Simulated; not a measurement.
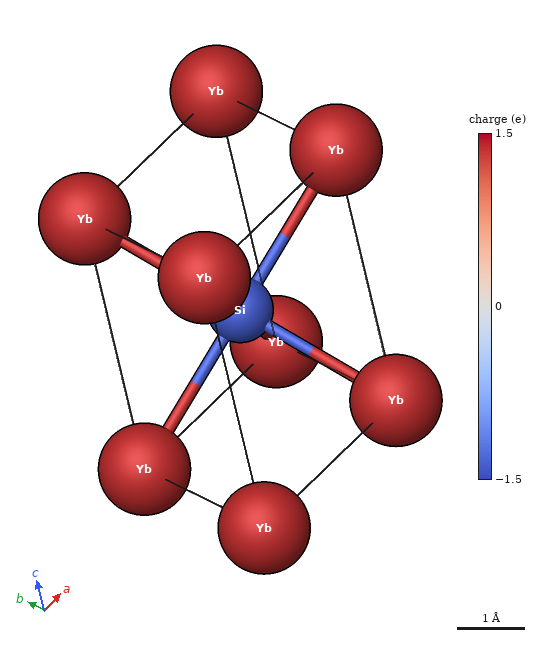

A ball-and-stick rendering, viewed slightly off an axis. Thin lines show the simulation cell, with boundary atoms drawn in all their periodic places. The atoms of this YbSi cell are coloured by their Bader charge.

Theory: DFT, PAW plane waves, r2SCAN. Numerical settings: an energy cutoff of 500 eV, k-grid 7×7×7, tetrahedron occupations, no spin polarisation (a spin-restricted run, not always the ground state).

Q: Summarise the charge transfer.

A: Most positive: Yb; most negative: Si. Charges: about Yb +1.4 e; Si -1.4 e.

Where the cell comes from: a generated cell, made by putting these elements into a known structure type (the compound may or may not exist in this form). No relaxation was applied. The program was used for an electronic-structure calculation on it.

The run behind this (2 atoms in its input) took 15 s on one thread (processor not recorded). The program was a development build.
